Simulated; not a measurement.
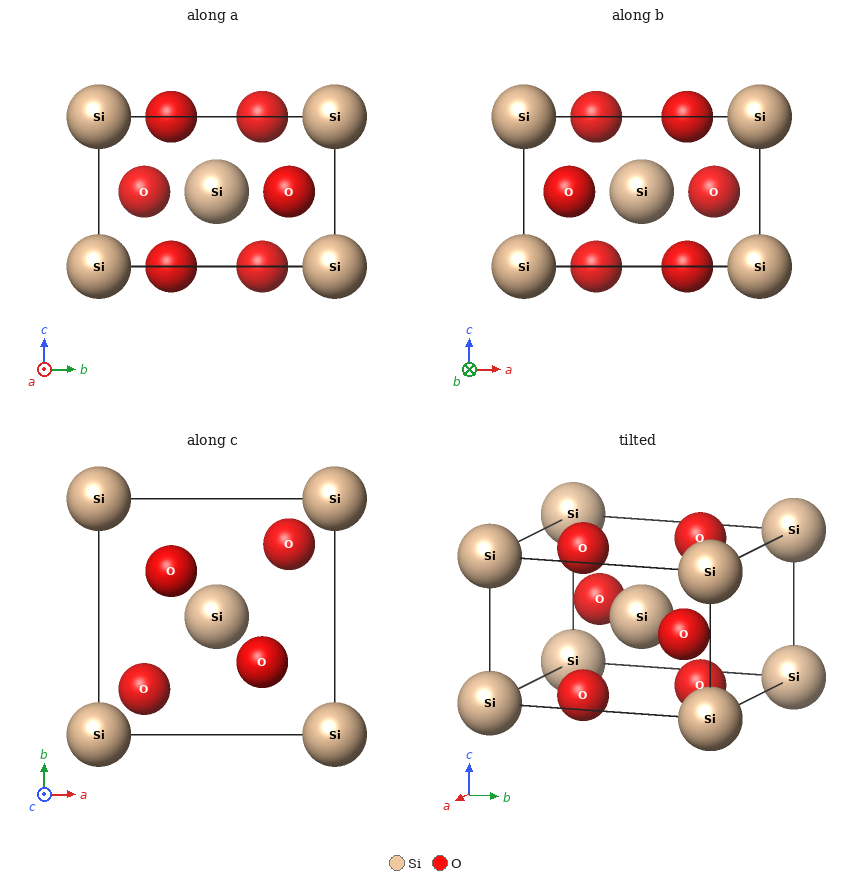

This spheres-only model is shown along the a axis, along the b axis, along the c axis and slightly off an axis. One conventional unit cell is framed, with atoms on its boundary repeated.

Lattice parameters: a = 4.2362 Å, b = 4.2362 Å, c = 2.6904 Å, α = 90.000°, β = 90.000°, γ = 90.000°.

> Write the structure as a CIF in P1 with every atom of the cell, with free fractional coordinates to two decimals.

```cif
data_structure
_symmetry_space_group_name_H-M 'P 1'
_symmetry_Int_Tables_number 1
_cell_length_a 4.2362
_cell_length_b 4.2362
_cell_length_c 2.6904
_cell_angle_alpha 90.000
_cell_angle_beta 90.000
_cell_angle_gamma 90.000
_cell_volume 48.28
loop_
_atom_site_label
_atom_site_type_symbol
_atom_site_fract_x
_atom_site_fract_y
_atom_site_fract_z
_atom_site_occupancy
Si1 Si 0.50 0.50 0.50 1
Si2 Si 0.00 0.00 0.00 1
O1 O 0.81 0.81 0.50 1
O2 O 0.69 0.31 0.00 1
O3 O 0.19 0.19 0.50 1
O4 O 0.31 0.69 0.00 1
```

It goes back to a structure based on an entry of the Crystallography Open Database. The atoms were relaxed in a fixed cell with DFT PBE, scalar-relativistic, plane waves, PAW.

Timing: the PBE elastic-constant run behind this (6 atoms in its input) needed 2.1 min on one thread of Intel Xeon Platinum 8375C (Ice Lake), with a peak memory of 0.43 GiB. The command was `dft run input.yaml --threads 1 --pin off --max-ram 2048MiB --backend cpu --events-out ev --progress --plain --runs-dir out`. The host was shared, and the program was a development build.
